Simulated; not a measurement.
# Run report: RbBr, field-gradient calculation

The run: field-gradient calculation of RbBr (2 atoms in the cell). Method and program: DFT, r2SCAN, all-electron PAW with datasets made for the crystal, scalar-relativistic, no spin polarisation.

It belongs to a series of runs on one base structure; here: volume scaled by 1, crystal datasets.

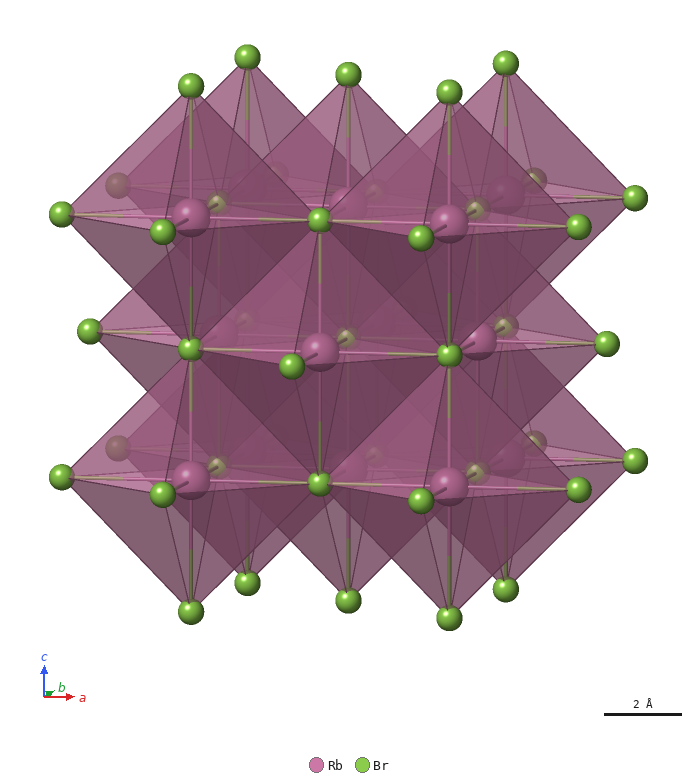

Fig. 1: The structure as given in the input (polyhedral view of the cell 4 times as large as that of the calculation, set on its symmetry axes, seen slightly off an axis; polyhedra are completed across the faces of the cell).

Input file:
```yaml
crystal:
  lattice:
    - [0.0, 3.4559503595, 3.4559503595]
    - [3.4559503595, 0.0, 3.4559503595]
    - [3.4559503595, 3.4559503595, 0.0]
  atoms:
    - { symbol: Rb, position: [0.0, 0.0, 0.0] }
    - { symbol: Br, position: [0.5, 0.5, 0.5] }
kpoints:
  mp_grid: { grid: [7, 7, 7] }
scf:
  occupations: { method: fermi_dirac, width: 0.03 }
hamiltonian:
  xc: r2scan
  pseudopotentials: { kind: all_electron, datasets: crystal }
output:
  forces: true
  stress: true
  eigenvalues: true
  efg: { contact_densities: true }
```

Launch command:
```bash
dft run input.yaml --threads 1 --pin off --max-ram 2048MiB --backend cpu --events-out ev --progress --plain --runs-dir out
```

The program's output:
```
hamiltonian.pseudopotentials.datasets: crystal makes datasets for this crystal and solves the spheres of its atoms anew in each pass: cutoff 200.0 eV, the density's 1400.0 eV; recipe ff778133239d.33.16, for an error of 0.50 meV an atom under PBE, 1.0 meV for the cell; an energy difference from a run of another recipe may be off by several times the error for the cell, under r2SCAN by more, where some 0.1 meV an atom stays at smaller errors; Br in spheres of 1.376 Å, 7 of its electrons in bands; Rb in spheres of 1.376 Å, 9 of its electrons in bands
Rb: output.efg is read without spin–orbit coupling, which moves field gradients at and beside such atoms by some per cent and up to a factor of two; PAW files take it under magnetization.noncollinear and magnetization.spin_orbit
Engine: dft, x86_64-unknown-linux-gnu
Pseudopotentials: kind: all_electron
Pseudopotential: Rb, paw, valence charge 9, recommended cutoff 200 eV (normal), crystal/all_electron/r2scan/scalar/gaussian/Rb, Koelling and Harmon's equation, gaussian nucleus
Pseudopotential: Br, paw, valence charge 7, recommended cutoff 200 eV (normal), crystal/all_electron/r2scan/scalar/gaussian/Br, Koelling and Harmon's equation, gaussian nucleus
Functional definition: r2SCAN
  parameter k0 = 0.174
  parameter k1 = 0.065
  parameter a1 = 4.9479
  exchange = r2scan_x(k0 = k0, k1 = k1, a1 = a1)
  correlation = r2scan_c
Crystal: 2 atoms, lattice volume = 82.553 Å³
Basis set: ecut = 200 eV, 531 PW (Γ), exchange–correlation on 90×90×90 points (27 copies of the dense FFT grid, shifted against one another)
Bands: 12, of which v1, the nominal top of the filled ones, is band 8 counted from 1 (7 counted from 0)
Symmetry: 48 space group operations
Space group: Fm-3m (ITA 225), of the structure as read, at distance tolerance 4.4e-5 Å
k-points: 20 of 343
Non-local potential: Rb, projectors of the file, l = 0: 2, l = 1: 2, l = 2: 2
Non-local potential: Br, projectors of the file, l = 0: 2, l = 1: 1
PAW form: soft (Blöchl's): semilocal exchange-correlation on the pseudo side does not see the compensation charge
PAW one-centre angular grid: Rb, 302 points (default); XC on its mesh's 1897 points in the sphere
PAW one-centre angular grid: Br, 302 points (default); XC on its mesh's 1905 points in the sphere
Initial density: superposition of atomic densities (neutral atoms: chi_scale 0, normalization atom)
Initial wavefunctions: pseudopotential atomic-orbital guess
Functional: x = r2scan, c = r2scan; τ floored in thin density (d = 2e-4 eV/Å³)
iter 1 solved again at ethr=5.91e-3 eV; its pass at ethr=1.00e-1 eV (dr2=9.46e-1 eV) is discarded
SCF iter   1: F=—  HF=-152078.179589 eV  |F-HF|=—  |Δ(HF+E_count)|=         —  Δρ=1.97e-2  dr2=9.28e-1  dr2_τ=1.16e-2  ethr=5.91e-3  ⟨swp⟩=4.3  Hψ=1382  notcnv=0
preconditioner: auto → none  [insulator: Δε(μ)=5.643 eV  Ē_g=14.270 eV  σ=0.030 eV  W_gap=1.00  n_scr=14 (ndim 8)  ℏωp=15.3 eV  f_vac=0.000  D(μ)=0.00/eV (n_scr^D=0)  ε∞_Penn≈2.1]
iter 2 solved again at ethr=3.09e-4 eV; its pass at ethr=5.80e-3 eV (dr2=4.95e-2 eV) is discarded
SCF iter   2: F=—  HF=-152077.863554 eV  |F-HF|=—  |Δ(HF+E_count)|=   3.16e-1  Δρ=7.82e-3  dr2=4.94e-2  dr2_τ=6.88e-3  ethr=3.09e-4  ⟨swp⟩=3.9  Hψ=1246  notcnv=0  defer=13
SCF iter   3: F=—  HF=-152077.885190 eV  |F-HF|=—  |Δ(HF+E_count)|=   2.16e-2  Δρ=3.62e-3  dr2=1.03e-2  dr2_τ=1.07e-5  ethr=3.09e-4  ⟨swp⟩=3.6  Hψ=571  notcnv=0  defer=4
SCF iter   4: F=—  HF=-152077.893682 eV  |F-HF|=—  |Δ(HF+E_count)|=   8.49e-3  Δρ=3.81e-4  dr2=1.82e-4  dr2_τ=6.01e-6  ethr=6.44e-5  ⟨swp⟩=3.7  Hψ=607  notcnv=0  defer=4
SCF iter   5: F=—  HF=-152077.897088 eV  |F-HF|=—  |Δ(HF+E_count)|=   3.41e-3  Δρ=4.22e-4  dr2=3.76e-5  dr2_τ=2.37e-5  ethr=1.14e-6  ⟨swp⟩=3.4  Hψ=583  notcnv=0  defer=4
SCF iter   6: F=—  HF=-152077.897369 eV  |F-HF|=—  |Δ(HF+E_count)|=   2.81e-4  Δρ=8.65e-5  dr2=1.91e-6  dr2_τ=2.71e-7  ethr=2.35e-7  ⟨swp⟩=3.0  Hψ=498  notcnv=0  defer=1
SCF iter   7: F=—  HF=-152077.897370 eV  |F-HF|=—  |Δ(HF+E_count)|=   1.73e-6  Δρ=7.67e-6  dr2=1.91e-8  dr2_τ=4.94e-9  ethr=1.20e-8  ⟨swp⟩=3.0  Hψ=466  notcnv=0  defer=1
SCF iter   8: F=-152077.897370 eV  HF=-152077.897370 eV  |F-HF|=7.86e-10  |Δ(HF+E_count)|=   3.29e-8  Δρ=8.93e-7  dr2=2.86e-10  dr2_τ=2.73e-10  ethr=1.19e-10  ⟨swp⟩=3.0  Hψ=550  notcnv=0  defer=1
SCF 1 converged in 8 iterations: F = -152077.897371 eV  dr2 = 2.86e-10
  Residual-converged pass: ⟨swp⟩=2.1  Hψ=329  notcnv=0  max |occ|·‖R‖ = 5.2e-6 eV (tolerance 5.3e-6 eV)  dr2=2.79e-10  dr2_τ=2.74e-10  dr2_onsite=7.37e-10  max |Δocc| = 0.0e0
  greatest PAW one-centre occupation: 0.970 electrons in one spin orbital (limit 2), on the Rb atom at site 0 (counted from 0), in its partial waves of l = 0
SCF converged after 8 iterations
Free energy (F): -152077.897371 eV
Harris-Foulkes:  -152077.897371 eV  (|F-HF|=7.86e-10)
Internal energy: -152077.897371 eV  (E = F + TS)
E sigma→0 (E₀):  -152077.897371 eV
Past the cutoff: the bands carry plane waves up to 2.50 times it, of which those up to 1.5 times it add -0.000952 eV an atom, each by itself; the spheres take 0.000308 eV an atom off the energy for waves past 2.50 times it
Past the cutoffs: a stress includes 0.0020 GPa for waves and charges beyond them, in addition to the slope of what the spheres take
In the spheres:  the bands' charges fall short by 1.8e-6 e at most (sound up to 1e-3)
Fermi energy:    4.557544 eV
--- Per-component energies (eV) ---
  E_band       = -97.376872
  E_kinetic    = 258.469364
  E_local      = -519.132861  (includes V_loc(G=0)·N_el)
  E_nonlocal   = 25.876757
  E_hartree    = 229.387371
  E_xc         = -161.955935
  E_vxc        = -229.461602  (∫ρ·V_xc dr)
  E_paw        = -152498.471968  (= ΣΔE_a)
  E_vpaw       = -1457.572092  (= ΣTr[D̂ρ^β])
  E_vtau       = 13.852233  (kinetic-family band-sum trace: ∫τ·v_τ [+ j·A + Jᵃ·Aᵃ] dr)
  E_ewald      = -763.886346
  E_smearing   = -0.000000  (= −TS)
  E_closure    = 1351.816248  (closes the sum)
  Σ components = -152077.897371   (vs F -152077.897371, Δ=0.00e0)
  The terms above E_closure are by the made datasets' own strengths, without shells solved beside the bands.
--- Forces (eV/Å), atoms counted from 1 ---
  atom   1  Rb    -0.00000000     0.00000000     0.00000000
  atom   2  Br     0.00000000     0.00000000     0.00000000
  max |Σ_I F_I| component: 6.11e-30 eV/Å
--- Stress (GPa, compression-positive) ---
        0.083045       0.000000      -0.000000
        0.000000       0.083045       0.000000
        0.000000       0.000000       0.083045
  P = ⅓ Tr σ = 0.0830 GPa (0.830 kbar)
--- PAW observables at the nuclei: V_zz in 10²¹ V/m², potentials from the cell's mean, atoms counted from 1 ---
  atom   1  Rb V_zz =    -0.000000   η = 0.0000   by run symmetry: forbidden
            electrostatic potential = -5303.286520 V   contact ρ = 361485.099604 e/Å³
  atom   2  Br V_zz =    -0.000000   η = 0.0000   by run symmetry: forbidden
            electrostatic potential = -4905.389639 V   contact ρ = 292858.926804 e/Å³
--- Band table (eV; the first three rows and the last of 20) ---
  k-point 0: bands = ["-23.1672", "-10.5083", "-6.6775", "-6.6775", "-6.6775", "2.0716", "2.0716", "2.0716", "6.9756", "9.9491"]
  k-point 1: bands = ["-23.1656", "-10.5154", "-6.6786", "-6.6786", "-6.6685", "1.8581", "2.0066", "2.0066", "7.4410", "9.7873"]
  k-point 2: bands = ["-23.1620", "-10.5310", "-6.6812", "-6.6812", "-6.6486", "1.4550", "1.8674", "1.8674", "8.4703", "9.7575"]
  k-point 19: bands = ["-23.1565", "-10.4862", "-6.7979", "-6.7619", "-6.6642", "1.5680", "1.7040", "1.7708", "9.3237", "10.0078"]
```

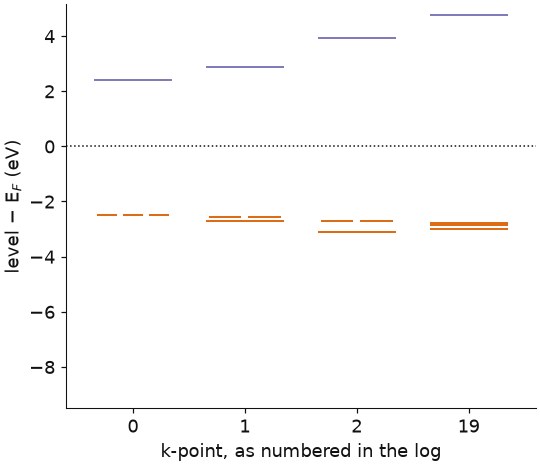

Fig. 2: Kohn–Sham levels near the Fermi level (dotted) at the few k-points that the log prints; levels within 0.02 eV of each other stand side by side. Among these points the highest filled and lowest empty levels are 4.90 eV apart, which is the gap on the mesh.

Summary:

| quantity | value |
| --- | --- |
| outcome | converged |
| space group (tolerance 0.01 Å) | Fm-3m (225) |
| electrons in bands | 16 |
| free energy | −152077.8974 eV |
| Fermi energy | 4.558 eV |
| gap on the k-point mesh | 4.90 eV |
| pressure | 0.08 GPa |
| field gradient V_zz (10²¹ V/m²) | zero at all sites |
| largest force (length of the vector) | under 0.001 eV/Å |
| hardware | 1 thread of Intel Xeon (Sapphire Rapids), 16 GiB of memory available, shared host |
| wall time | 4.6 s |
| peak memory | 0.51 GiB |

Notes:

Warnings of the run: the field gradients leave out spin–orbit coupling.
